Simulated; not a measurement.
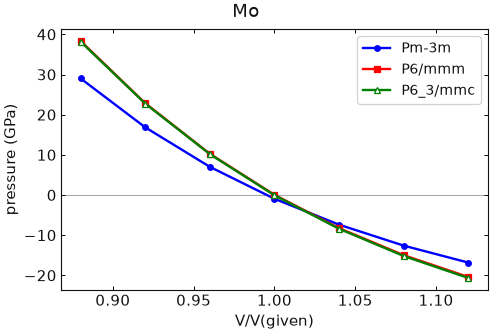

Calculation: plane-wave DFT, scalar-relativistic PAW made under PBE with cores redone for the functional, no dispersion; the given relaxed cell is scaled uniformly, energy at zero smearing counts from the unscaled cell, pressure at the given Fermi-Dirac smearing is positive in compression. Level: revPBE, no spin polarisation.

wave cutoff 420 eV; smearing width 0.1 eV.

**Figure.** Pressure against V/V(given), with one curve for each structure, for Mo.

Settings that differ: Pm-3m: k mesh 14×14×14; P6/mmm: k mesh 9×9×14; P6_3/mmc: k mesh 15×15×4; V(given) differs: Pm-3m 17.86 Å³/atom, P6/mmm 16.29 Å³/atom, P6_3/mmc 16.25 Å³/atom.

The fitted equilibrium volumes, smallest first, are P6_3/mmc 16.23, P6/mmm 16.28, Pm-3m 17.74 Å³/atom. The fitted bulk moduli, smallest first, are Pm-3m 184, P6/mmm 230, P6_3/mmc 232 GPa. For Pm-3m, the pressure falls from 29.06 GPa at V/V(given) 0.88 to −16.81 GPa at 1.12, and changes sign near 1.00. For P6/mmm, the pressure falls from 38.39 GPa at V/V(given) 0.88 to −20.40 GPa at 1.12, and changes sign near 1.00. For P6_3/mmc, the pressure falls from 38.24 GPa at V/V(given) 0.88 to −20.65 GPa at 1.12, and changes sign near 1.00.

Input of one of the runs behind the figure:
```
crystal:
  lattice:
    - [4.620838878, 0.0, 0.0]
    - [-2.310419439, 4.0017638551, 0.0]
    - [0.0, 0.0, 2.5368987675]
  atoms:
    - { symbol: Mo, position: [0.0, 1.0, 0.0] }
    - { symbol: Mo, position: [0.3333333333, 0.6666666667, 0.5] }
    - { symbol: Mo, position: [0.6666666667, 0.3333333333, 0.5] }
hamiltonian:
  xc: revpbe
  pseudopotentials:
    kind: paw
    paw:
      Mo: "pseudopotentials/Mo.paw"
basis:
  ecutwfc: 420
  fft_grid_basis: typed
kpoints:
  mp_grid: { grid: [9, 9, 14], shift: [0, 0, 0] }
magnetization:
  spin_polarized: false
scf:
  occupations: { method: fermi_dirac, width: 0.1 }
  lower_state_search: "off"
output:
  stress: true
```

Time and hardware: 21 timed runs behind this (revPBE equation of state) needed 0.79 to 6.3 s of wall time each (median 2.7 s), on 2 threads (processor not recorded). The program was a development build.
